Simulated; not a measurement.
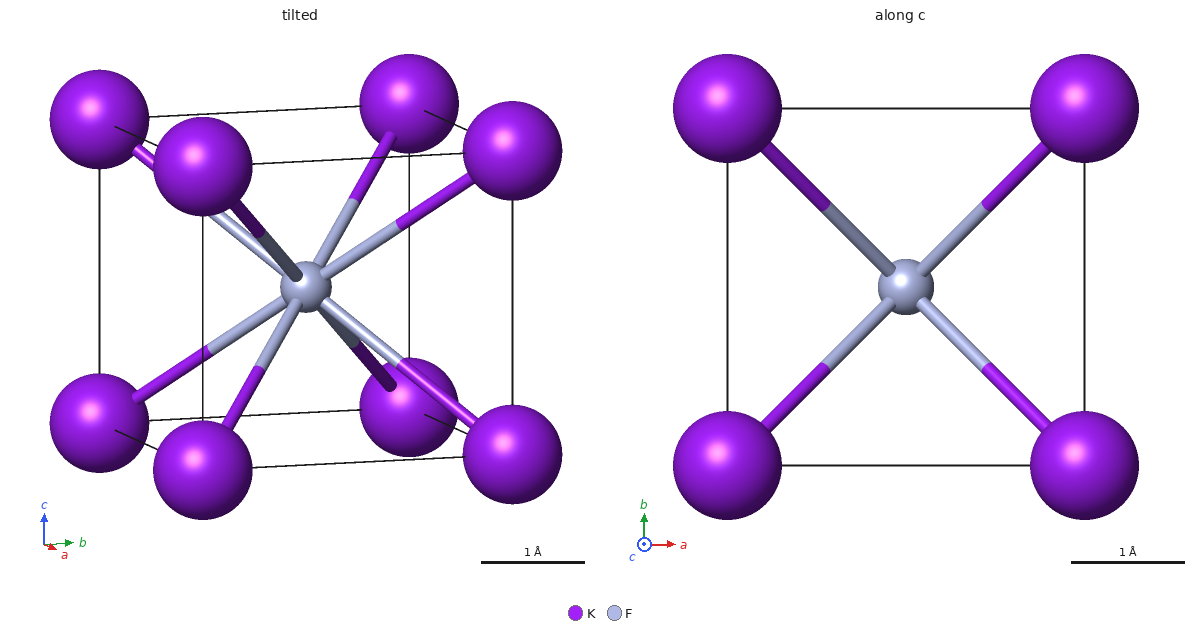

A ball-and-stick rendering, viewed slightly off an axis and along the c axis. The conventional unit cell is drawn as a box.

KF, space group P4/mmm (No. 123), a = 3.179 Å, b = 3.179 Å, c = 2.992 Å, α = 90.00°, β = 90.00°, γ = 90.00°. Source of the structure: a structure type filled with these elements by a generator (whether the compound takes this form wasn't checked). The cell was then strained or its atoms displaced on purpose. A calculation with the program used it as input.

This one geometry was computed with an electronic-structure code (DFT, plane waves, PAW) at three levels of theory: HSE06, r2SCAN and PBE. It was relaxed with r2SCAN and then strained.

**Which level gives the highest pressure at this volume, and what does that say about its equilibrium volume?**

Highest: PBE (6.2 GPa), which points to the largest equilibrium volume. Lowest, with the smallest volume: r2SCAN (3.1 GPa). Levels within 0.5 GPa of each other can't be told apart.

**How does the band gap change with the level of theory?**

PBE: a gap of 7.12 eV, indirect; r2SCAN: a gap of 8.05 eV, indirect; HSE06: a gap of 9.26 eV, indirect.

**Collect the results in a table.**

| level | cutoff (eV) | k-mesh of the run's cell | gap (eV) | pressure (GPa) |
| --- | --- | --- | --- | --- |
| HSE06 | 420 | 6×6×6 | 9.26 | 4.7 |
| r2SCAN | 500 | 8×8×8 | 8.05 | 3.1 |
| PBE | 420 | 8×8×8 | 7.12 | 6.2 |

Gaps are taken on the k-mesh, the band path or extra points of each run.

Wall times with 2 atoms in the input: PBE single point, 4.5 s; r2SCAN single point, 7.4 s; HSE06 single point, 2.1 min. They ran on 4 threads (processor not recorded). Launch command: `dft run input.yaml --threads 4 --pin off --max-ram 3686MiB --backend cpu --events-out ev --progress --plain --runs-dir out`. The times give a sense of scale, and aren't a controlled comparison. The program was a development build.
